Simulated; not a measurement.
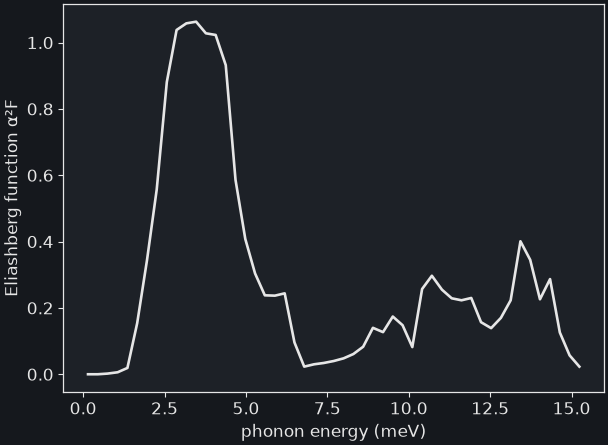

The figure shows the Eliashberg function α²F against phonon energy for CdTe, space group Fm-3m (No. 225) (cell built by us, not taken from a database).

Cell as given: a = 4.243 Å, b = 4.243 Å, c = 4.243 Å, α = 60.00°, β = 60.00°, γ = 60.00°; 2 atoms.

Method: plane-wave density functional theory, PAW datasets, Methfessel-Paxton smearing 0.2 eV: Eliashberg function alpha2F from a displaced supercell, averaged over each step of the axis. Level: PBEsol, no spin polarisation.

- PAW set: soft_2
- wave cutoff: 420 eV
- k mesh: 10×10×10
- supercell: (2, 2, 2)
- fine mesh: 20×20×20

Question: Where are the peaks of the Eliashberg function, and where does it end?

Answer: The strongest peak lies near 3.5 meV, with others near 10.7, 13.4 and 14.3 meV; the spectrum ends near 15.4 meV.

Note: no spin-orbit coupling, which matters for these elements; not converged in the fine mesh; small supercell, couplings not converged in it.

The PBEsol phonon run behind this took 84 s (wall time) on 8 threads of Arm Neoverse V1, with a peak memory of 3.5 GiB. The command was `dft run input.yaml --threads 8 --pin off --max-ram 15360MiB --backend cpu --events-out ev --progress --plain --runs-dir out`. The host was shared, and the program was a development build.
